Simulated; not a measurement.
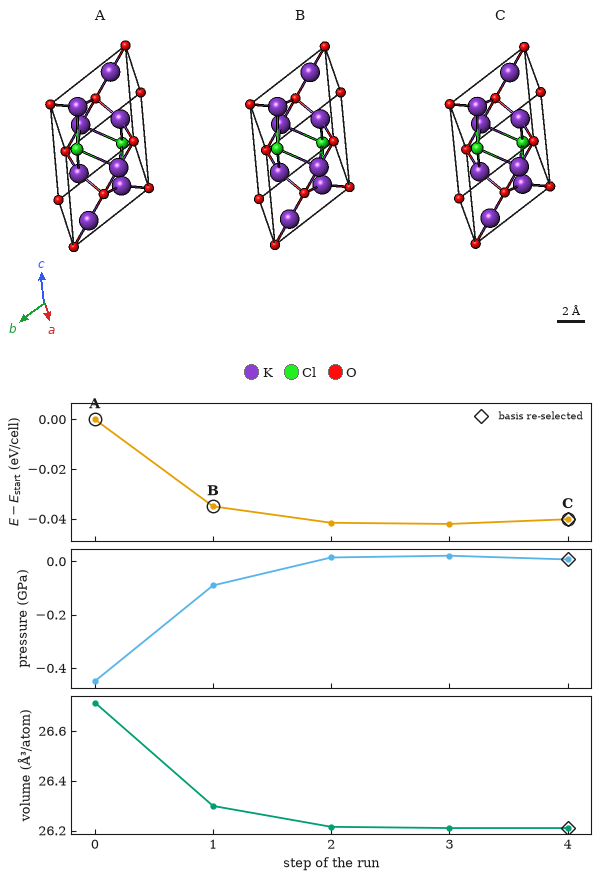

Frames of a relaxation of a crystal of K3ClO (built on the Mn3GeC-140 type type), marked on the history of the run. Style: ball-and-stick. Shown: the cell of the calculation, from a free direction.

Computed with an electronic-structure code, DFT, PBEsol, plane waves, PAW.

Input file:
```yaml
crystal:
  lattice:
    - [-3.52301494, 3.52301494, 5.38092603]
    - [3.52301494, -3.52301494, 5.38092603]
    - [3.52301494, 3.52301494, -5.38092603]
  atoms:
    - { symbol: K, position: [0.312857, 0.187143, 0.5] }
    - { symbol: K, position: [0.187143, 0.687143, 0.874286] }
    - { symbol: K, position: [0.687143, 0.812857, 0.5] }
    - { symbol: K, position: [0.75, 0.75, 0.0] }
    - { symbol: K, position: [0.812857, 0.312857, 0.125714] }
    - { symbol: K, position: [0.25, 0.25, 0.0] }
    - { symbol: Cl, position: [0.75, 0.25, 0.5] }
    - { symbol: Cl, position: [0.25, 0.75, 0.5] }
    - { symbol: O, position: [0.5, 0.5, 0.0] }
    - { symbol: O, position: [0.0, 0.0, 0.0] }
kpoints:
  mp_grid: { grid: [4, 4, 4] }
hamiltonian:
  xc: pbesol
scf:
  occupations: { method: fermi_dirac, width: 0.03 }
relax:
  f_tol: 0.01
  cell: {}
  max_steps: 120
output:
  write_density: true
  write_potential: true
  elf: true
  volumetric_format: npy
```

Launched with:
```bash
dft run input.yaml --threads 4 --pin off --max-ram 4608MiB --backend cpu --events-out ev --progress --plain --runs-dir out
```

What happens along the run?

The largest moves relative to the cell, 0.005 Å, are those of K1, K2, K3 and K5. K3 goes along [1 −1 0]. Cl and O stay in place. The drawn cell changes as follows: a = b = c 7.333 → 7.232 Å (−1.4 %), α 122.6° → 121.3°, β 122.6° → 121.3°, γ 85.6° → 87.8°; the volume changes by −1.9 %. Near-neighbour distances that change, for instance: K4–O10 2.690 → 2.605 Å, K1–Cl7 3.274 → 3.214 Å, K4–Cl7 3.523 → 3.546 Å, K1–O10 2.569 → 2.584 Å. Among the angles between lasting bonds that change: Cl7–K5–Cl8 110.5° → 108.3°. The space group stays I4/mcm (No. 140). The energy falls by 40.1 meV per cell of the calculation in 3 accepted moves (4 points after the start). The largest force component goes from 0.026 to 0.00093 eV/Å. Pressure: −0.45 GPa at the start and 0.01 GPa at the end. At 1 point the geometry stayed and the basis and grid were re-selected for the new cell (energy shift of 1.9 meV per cell of the calculation at most each time). Energy changes below include the shifts from bases selected anew. From step 0 to 1: volume −1.6 %, energy −34.9 meV per cell of the calculation. From step 1 to 4: volume −0.3 %, energy −5.2 meV per cell of the calculation.

Run time: the PBEsol relaxation behind this (10 atoms in its input) took 13 s (wall time) on 4 threads of Arm Neoverse V2, with a peak memory of 0.71 GiB. The host was shared, so the time is rough. The program was a development build.
